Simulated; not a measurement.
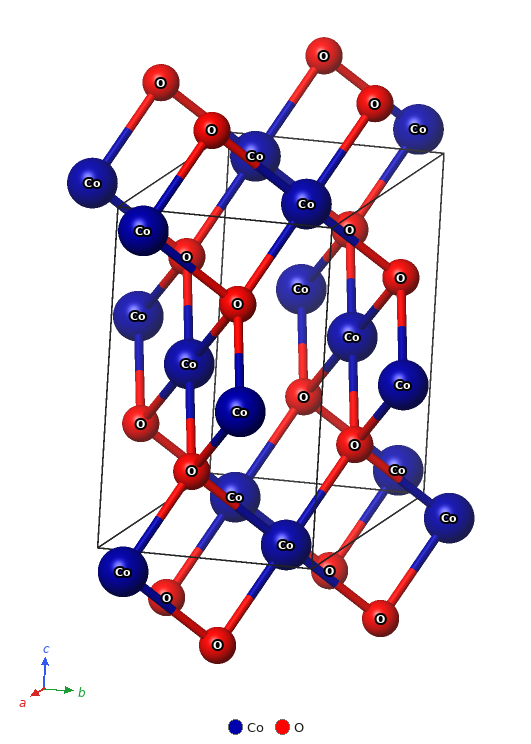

We look at a ball-and-stick model of the crystal slightly off an axis. The outline marks the conventional unit cell. The bonded neighbours beyond the faces are included. Cell: a = 4.46 Å, b = 3.27 Å, c = 4.90 Å, α = 90.00°, β = 99.48°, γ = 90.00°.

This is a generated cell, made by putting these elements into a known structure type (the compound may or may not exist in this form), not relaxed. A calculation with the program used it as input.

Q: In words:

A: It has the composition CoO. It is base-centred monoclinic, space group C2/c (No. 15). With Z = 4, the cell contains 4 Co, 4 O. Co is coordinated by four O in a distorted square planar arrangement at about 1.9 Å. Each O has four Co at about 1.9 Å. Some metal-metal contacts may not be counted. The bonds build a three-dimensional framework.

Calculation details: DFT, PAW plane waves, PBE; wavefunction cutoff 420 eV, k-points about 0.34 Å⁻¹ apart, Fermi-Dirac smearing of 0.1 eV, spinor wavefunctions.

Q: Which atoms carry magnetic moments in this run, and how do they order?

A: The state reached is ferromagnetic. Sizes: Co 0.9 μB; net moment 1.9 μB in the run's cell of 4 atoms.

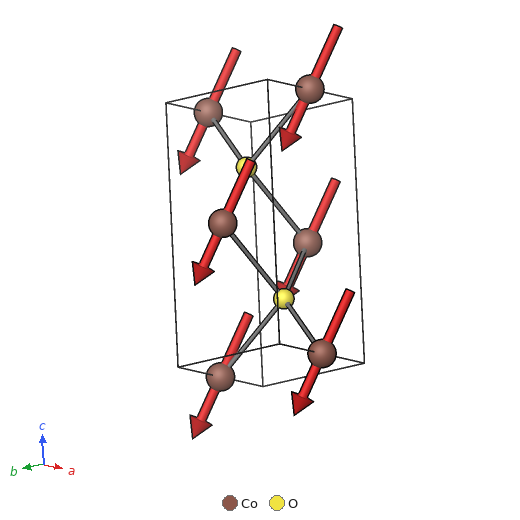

Site moments above 0.25 μB as arrows, small induced ones on non-metal atoms left out (red along the largest or up, blue against, purple across). The run's cell of 4 atoms is drawn, so axes and origin can differ from the first picture.

Q: How large a gap does the method give, if there is one?

A: No gap: in this calculation bands cross the Fermi level.

Q: What Bader charges do the atoms carry?

A: Co +1.05 e; O -1.05 e.

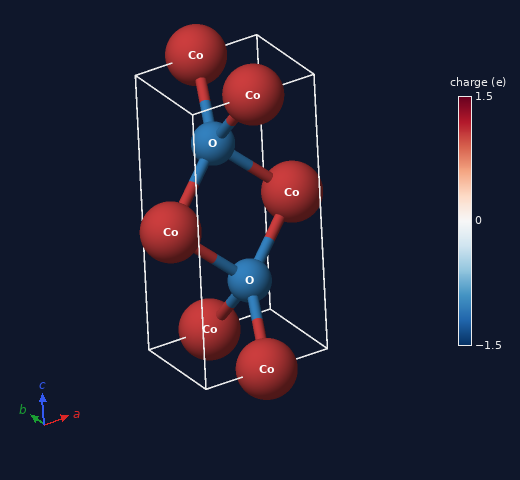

The atoms coloured by those charges. The run's cell of 4 atoms is drawn, so axes and origin can differ from the first picture.

Q: Is the structure in equilibrium?

A: No. The largest force is 0.61 eV/Å, on O. The pressure is 18.2 GPa, so the cell would expand. The stress isn't hydrostatic: its largest component is 26.3 GPa in size.

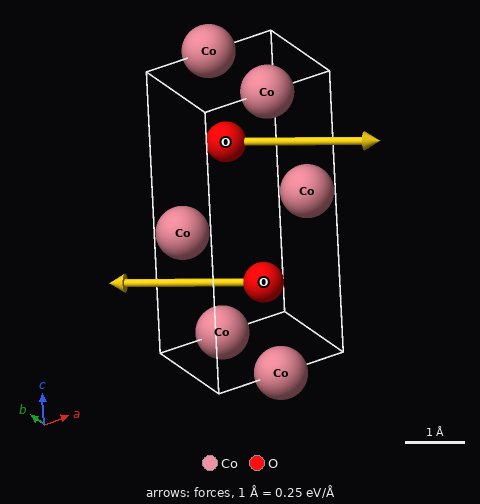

The forces as arrows. The run's cell of 4 atoms is drawn, so axes and origin can differ from the first picture.

The run behind this (4 atoms in its input) needed 3.1 min on 2 threads (processor not recorded). The program was a development build.
